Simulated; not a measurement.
System: Te₂W (a slab or sheet, periodic in two directions).

Starting cell:
```yaml
crystal:
  lattice:
    - [3.51010, 0.00000, 0.00000]
    - [-1.75505, 3.03983, 0.00000]
    - [0.00000, 0.00000, 32.00000]
  atoms:
    - { symbol: W, position: [0.00000, 0.00000, 0.50000] }
    - { symbol: Te, position: [0.33333, 0.66667, 0.55700] }
    - { symbol: Te, position: [0.33333, 0.66667, 0.44300] }
```

Calculation: a free-standing sheet in an external electric field along +c, atoms held, the sheet is isolated along c, plane waves with PAW datasets, Γ-centred k mesh. Level: PBE with D3(BJ), no spin polarisation.

wave cutoff 420 eV; k mesh 12×12×1; occupations Gaussian; smearing width 0.02 eV; cell kind slab; boundary isolated.

What does the calculation give for the energy change against field along the normal? The field along the normal takes the values −0.20, 0.00, 0.10, 0.20, 0.35 V/Å.

A parabola through the points at small field, E = −pF − αF²/2, gives a polarisability α of 0.37 e·Å²/V per cell and a dipole p of 0.000 e·Å, zero within the fit. Among the computed points the energy change is highest at 0.00 V/Å and falls on both sides, to −7.47 meV/cell at −0.20 V/Å and −22.87 meV/cell at 0.35 V/Å, as the field polarises the system.

| field along the normal (V/Å) | energy change (meV/cell) |
| --- | --- |
| −0.20 | −7.47 |
| 0.00 | 0.00 |
| 0.10 | −1.87 |
| 0.20 | −7.47 |
| 0.35 | −22.87 |

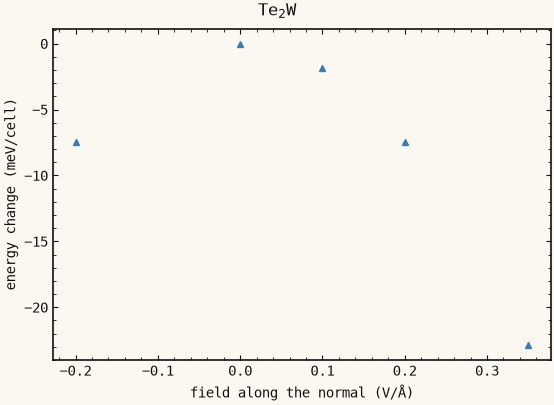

Time and hardware: 4 timed runs behind this (PBE+D3(BJ) single point; inputs of 3 atoms) took 20 to 22 s of wall time each, on one thread of Intel Xeon 6975P-C (Granite Rapids). Launch command: `dft run input.yaml --threads 1 --pin off --max-ram 2560MiB --backend cpu --events-out ev --progress --plain --runs-dir out`. The hosts were shared, so the times are rough. The program was a development build.
